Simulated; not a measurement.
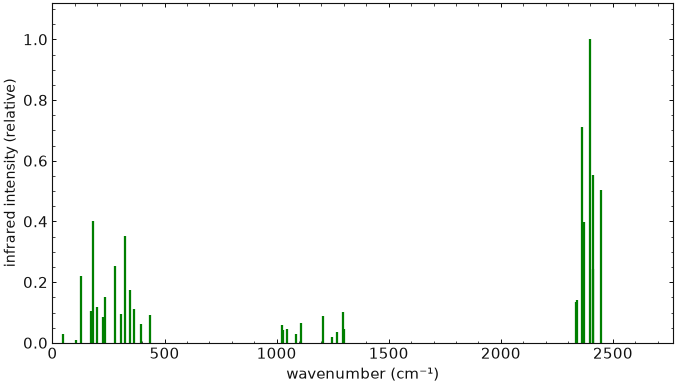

Plotted: infrared spectrum of the zone-centre phonons for LiBH₄, space group P1 (No. 1) (cell built by us, not taken from a database). The spectrum is scaled to its strongest line. These are zero-field (TO) frequencies; inactive modes don't show.

Starting cell:
```
CELL_PARAMETERS angstrom
4.25604 -0.00588 0.01728
-0.10818 4.28773 0.01016
-0.07947 -0.35162 5.73987
ATOMIC_POSITIONS crystal
Li 0.99699 0.47135 0.75942
Li 0.45741 0.03002 0.25111
B 0.00715 0.02682 0.98262
B 0.49927 0.47069 0.51853
H 0.22013 0.22511 0.00674
H 0.58513 0.66263 0.38237
H 0.49395 0.58726 0.71728
H 0.04692 0.81534 0.11285
H 0.23947 0.36019 0.46037
H 0.76000 0.15839 0.02189
H 0.00372 0.93181 0.77782
H 0.68987 0.26038 0.50900
```

Calculation: infrared-active and silent optical phonons at the zone centre of an insulator with atoms at rest in the given cell, intensity summed over the level, zero macroscopic field, imaginary frequencies are negative; PAW. Level: PBE, no spin polarisation.

```json
{"setting": "wave cutoff", "value": "420 eV"}
{"setting": "k mesh", "value": "6×6×4"}
{"setting": "occupations", "value": "fixed"}
{"setting": "pressure", "value": "0 GPa"}
```

Q: Which are the strongest infrared lines?

A: The strongest infrared line is at 2399.0 cm⁻¹, followed by 2360.4 (71 % of it), 2411.5 (55 % of it) and 2445.2 (50 % of it).

The computed values:

```json
{"frequency (cm⁻¹)": "45.7", "infrared ((D/Å)²/amu)": "0.388"}
{"frequency (cm⁻¹)": "104.2", "infrared ((D/Å)²/amu)": "0.12"}
{"frequency (cm⁻¹)": "126.5", "infrared ((D/Å)²/amu)": "3.08"}
{"frequency (cm⁻¹)": "169.9", "infrared ((D/Å)²/amu)": "1.48"}
{"frequency (cm⁻¹)": "178.8", "infrared ((D/Å)²/amu)": "5.61"}
{"frequency (cm⁻¹)": "197.1", "infrared ((D/Å)²/amu)": "1.65"}
{"frequency (cm⁻¹)": "226.8", "infrared ((D/Å)²/amu)": "1.2"}
{"frequency (cm⁻¹)": "234.8", "infrared ((D/Å)²/amu)": "2.1"}
{"frequency (cm⁻¹)": "277.8", "infrared ((D/Å)²/amu)": "3.55"}
{"frequency (cm⁻¹)": "303.8", "infrared ((D/Å)²/amu)": "1.35"}
{"frequency (cm⁻¹)": "323.1", "infrared ((D/Å)²/amu)": "4.96"}
{"frequency (cm⁻¹)": "347.6", "infrared ((D/Å)²/amu)": "2.47"}
{"frequency (cm⁻¹)": "362.2", "infrared ((D/Å)²/amu)": "1.58"}
{"frequency (cm⁻¹)": "395.7", "infrared ((D/Å)²/amu)": "0.871"}
{"frequency (cm⁻¹)": "434.4", "infrared ((D/Å)²/amu)": "1.27"}
{"frequency (cm⁻¹)": "1023.9", "infrared ((D/Å)²/amu)": "0.811"}
{"frequency (cm⁻¹)": "1027.0", "infrared ((D/Å)²/amu)": "0.59"}
{"frequency (cm⁻¹)": "1047.7", "infrared ((D/Å)²/amu)": "0.638"}
{"frequency (cm⁻¹)": "1087.2", "infrared ((D/Å)²/amu)": "0.427"}
{"frequency (cm⁻¹)": "1107.2", "infrared ((D/Å)²/amu)": "0.899"}
{"frequency (cm⁻¹)": "1208.2", "infrared ((D/Å)²/amu)": "1.23"}
{"frequency (cm⁻¹)": "1245.5", "infrared ((D/Å)²/amu)": "0.278"}
{"frequency (cm⁻¹)": "1267.4", "infrared ((D/Å)²/amu)": "0.506"}
{"frequency (cm⁻¹)": "1297.0", "infrared ((D/Å)²/amu)": "1.42"}
{"frequency (cm⁻¹)": "1302.0", "infrared ((D/Å)²/amu)": "0.664"}
{"frequency (cm⁻¹)": "2336.5", "infrared ((D/Å)²/amu)": "1.9"}
{"frequency (cm⁻¹)": "2338.0", "infrared ((D/Å)²/amu)": "1.97"}
{"frequency (cm⁻¹)": "2360.4", "infrared ((D/Å)²/amu)": "9.96"}
{"frequency (cm⁻¹)": "2371.7", "infrared ((D/Å)²/amu)": "5.58"}
{"frequency (cm⁻¹)": "2399.0", "infrared ((D/Å)²/amu)": "14"}
{"frequency (cm⁻¹)": "2411.5", "infrared ((D/Å)²/amu)": "7.75"}
{"frequency (cm⁻¹)": "2413.2", "infrared ((D/Å)²/amu)": "3.43"}
{"frequency (cm⁻¹)": "2445.2", "infrared ((D/Å)²/amu)": "7.07"}
```

Cost: the PBE phonon run behind this took 5.8 min on one thread of Arm Neoverse V1, with a peak memory of 0.84 GiB. The command was `dft run input.yaml --threads 1 --pin off --max-ram 2560MiB --backend cpu --events-out ev --progress --plain --runs-dir out`. The host was shared with other jobs. The program was a development build.
